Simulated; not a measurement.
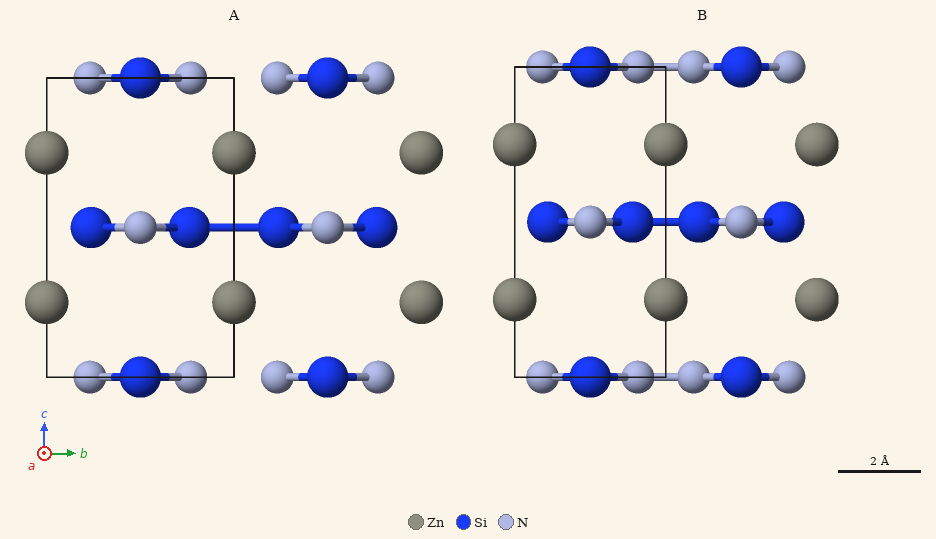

Two geometries of crystalline ZnSi₂N₂ (a generated structure, set up in P4_2/mmc) (coarse preliminary run), drawn at one scale. One is the start of a relaxation, the other its converged end. The picture is a ball-and-stick view of the cell of the calculation, repeated 1 × 2 × 1 with one cell outlined, seen along the a axis.

All numbers below come from an electronic-structure code, DFT PBE, scalar-relativistic, plane waves, PAW. Set-up: plane-wave cutoff 420 eV; k-point mesh 6 × 6 × 2; occupations gaussian; smearing width 0.1 eV; no spin polarisation; cell and atoms relaxed; force threshold 0.04 eV/Å; at most 70 steps.

Which geometry has the lower energy?

Structure A is the relaxed one. The largest moves relative to the cell, 0.22 Å, are those of N atoms. Largest moves by element: N 0.22 Å, Si 0.09 Å. Zn stays in place. Cell: a = b 3.727 → 4.620 Å (+24.0 %), c 7.648 → 7.377 Å (−3.5 %). Volume +48.2 %. Among the contacts that change: N–N 1.376 → 2.136 Å, Si–Si 1.632 → 2.198 Å, Si–Si 2.095 → 2.421 Å, N–Si 1.574 → 1.735 Å. Near contacts open: N–N (1.38 → 2.14 Å). Bond angles that change, for instance: N–Si–N 96.6° → 91.5°, Si–N–Si 83.4° → 88.5°, Si–Si–N 131.7° → 134.3°. The space group stays P4_2/mmc (No. 131). After 12 accepted moves (14 points after the start) the energy has fallen by 16.371 eV per cell of the calculation. The largest force component goes from 12 to 0.015 eV/Å. The pressure goes from 98.68 to 0.01 GPa. At 2 points the geometry stayed and the basis and grid were re-selected for the new cell (energy shift of 0.752 eV per cell of the calculation at most each time).

Limits of the set-up: the k-point mesh may be coarse for a cell with partly filled bands.

Run time: the PBE cell relaxation behind this (10 atoms in its input) took 2.5 min of wall time on one thread of Intel Xeon at 2.7 GHz, with a peak memory of 0.47 GiB. Launch command: `dft run input.yaml --threads 1 --pin off --max-ram 2560MiB --backend cpu --events-out ev --progress --plain --runs-dir out`. The host was shared with other jobs. The program was a development build.
